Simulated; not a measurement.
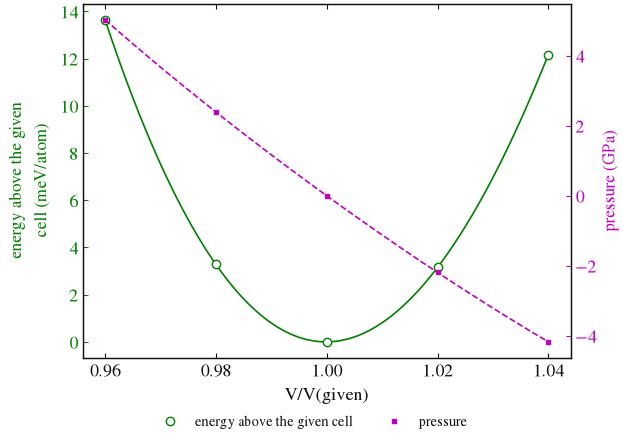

The figure shows the energy above the given cell and pressure against V/V(given) for ThS, space group P6_3/mmc (No. 194) (cell built by us, not taken from a database).

Cell as given: a = 3.629 Å, b = 3.629 Å, c = 7.892 Å, α = 90.00°, β = 90.00°, γ = 120.00°; 4 atoms.

Method: plane-wave density functional theory, PAW datasets, Gaussian smearing 0.05 eV: equation of state, the given cell scaled in volume with shape and atoms relaxed at each volume (as far as symmetry leaves them free); third-order Birch-Murnaghan fit. Level: LDA, no spin polarisation.

```csv
setting,value
PAW set,soft_2
wave cutoff,420 eV
k mesh,10×10×4
symmetry use,detected
```

V(given) is 22.51 Å³/atom.

> What equilibrium volume and bulk modulus follow from the curve?

A third-order Birch–Murnaghan fit gives V0 = 22.50 Å³/atom, B0 = 115 GPa and B′ = 3.7.

> Read off the course of the pressure.

It falls from 5.026 GPa at V/V(given) 0.96 to −4.175 GPa at 1.04, and changes sign near 1.00.

> Is there a gap?

No, the levels on the k mesh show a metal at every point.

Wall time of the runs with 4 atoms in the input, where recorded: LDA fixed-volume relaxation (4 runs), 11 to 13 s each; LDA single point, 13 s. They ran on 4 threads of Arm Neoverse N1. Each time covers all that its run computed. The hosts were shared, so the times are rough. The program was a development build.
